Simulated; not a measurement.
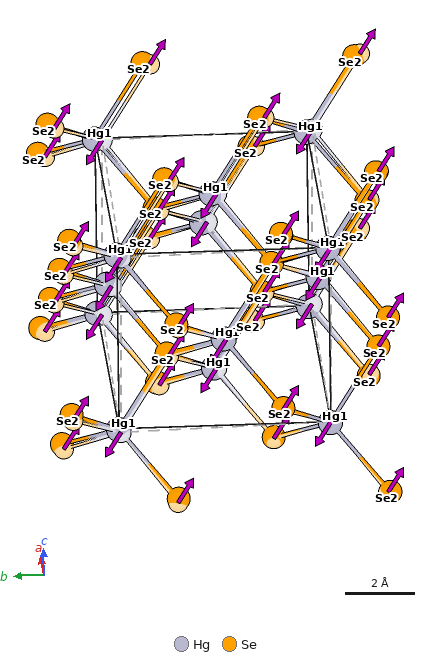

Solid HgSe (built on the zincblende type) at its r2SCAN-relaxed geometry, drawn pale, and a changed version of it, drawn solid. The purple arrows show how the atoms are displaced (without the part that the change of the cell carries along), magnified 30 times. Style: ball-and-stick. Shown: the conventional cell (4 times the calculation's cell), from a free direction. Lengths and directions refer to the drawn axes.

Theory: DFT, r2SCAN, plane waves, PAW. (plane-wave cutoff 500 eV; k-point mesh 8 × 8 × 8; occupations fermi dirac; smearing width 0.02 eV; no spin polarisation)

> Describe the change and its computed effect.

The cell is strained by −1.8 % along [1 −1 1] and +2.0 % across it (volume +2.1 %). The atoms and the free axis were relaxed with r2SCAN under that strain, and this is a single point on that geometry. It costs 6.1 meV per atom. Pressure: 0.0 GPa before, −1.1 GPa after. The principal stresses (compression positive) are 0.0 GPa along [1 −1 1] and −1.6 GPa across it. The forces stay under 0.01 eV/Å. Some distances before and after: Hg–Se 2.678 → 2.689 to 2.702 Å. The space group (tolerance 0.01 Å) goes from F-43m (No. 216) to R3m (No. 160).

Timing: two timed runs behind this (r2SCAN single point; inputs of 2 atoms) took 12 s of wall time each, on 4 threads of Intel Xeon at 2.5 GHz (Skylake/Cascade Lake). Launch command: `dft run input.yaml --threads 4 --pin off --max-ram 4608MiB --backend cpu --events-out ev --progress --plain --runs-dir out`. The hosts were shared, so the times are rough. The program was a development build.
